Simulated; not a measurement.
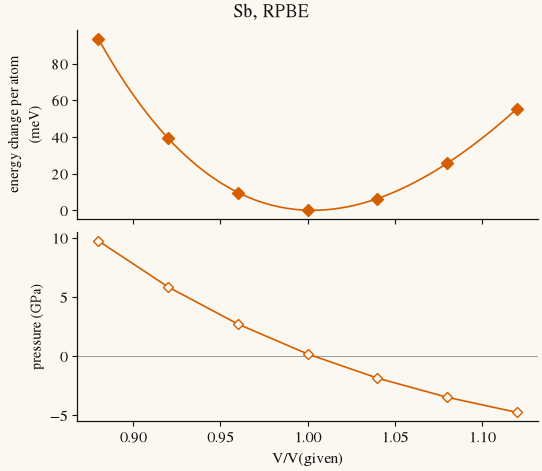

Plotted: energy change per atom and pressure against V/V(given) for Sb, space group P6_3/mmc (No. 194).

The given structure:
```cif
data_structure
_symmetry_space_group_name_H-M 'P 1'
_symmetry_Int_Tables_number 1
_cell_length_a 3.3671
_cell_length_b 3.3671
_cell_length_c 11.4324
_cell_angle_alpha 90.000
_cell_angle_beta 90.000
_cell_angle_gamma 120.000
_cell_volume 112.25
loop_
_atom_site_label
_atom_site_type_symbol
_atom_site_fract_x
_atom_site_fract_y
_atom_site_fract_z
_atom_site_occupancy
Sb1 Sb 0.00000 0.00000 0.00000 1
Sb2 Sb 0.00000 0.00000 0.50000 1
Sb3 Sb 0.33333 0.66667 0.25000 1
Sb4 Sb 0.66667 0.33333 0.75000 1
```

How it was computed, with an electronic-structure code: plane-wave DFT, scalar-relativistic PAW made under PBE with cores redone for the functional, no dispersion; the given relaxed cell is scaled uniformly, energy at zero smearing counts from the unscaled cell, pressure at the given Fermi-Dirac smearing is positive in compression. Level: RPBE, no spin polarisation.

```tsv
setting	value
wave cutoff	420 eV
smearing width	0.1 eV
k mesh	12×12×3
```

V(given) is 28.06 Å³/atom.

Give the values behind the plot as a table.

| V/V(given) | energy change per atom (meV) | pressure (GPa) |
| --- | --- | --- |
| 0.88 | 93.62 | 9.75 |
| 0.92 | 39.39 | 5.85 |
| 0.96 | 9.72 | 2.71 |
| 1.00 | 0.00 | 0.18 |
| 1.04 | 6.42 | −1.86 |
| 1.08 | 25.79 | −3.48 |
| 1.12 | 55.44 | −4.76 |

Cost: 7 timed runs behind this (RPBE equation of state; inputs of 4 atoms) needed 3.4 to 4.3 s of wall time each (median 3.7 s), on 2 threads (processor not recorded). The program was a development build.
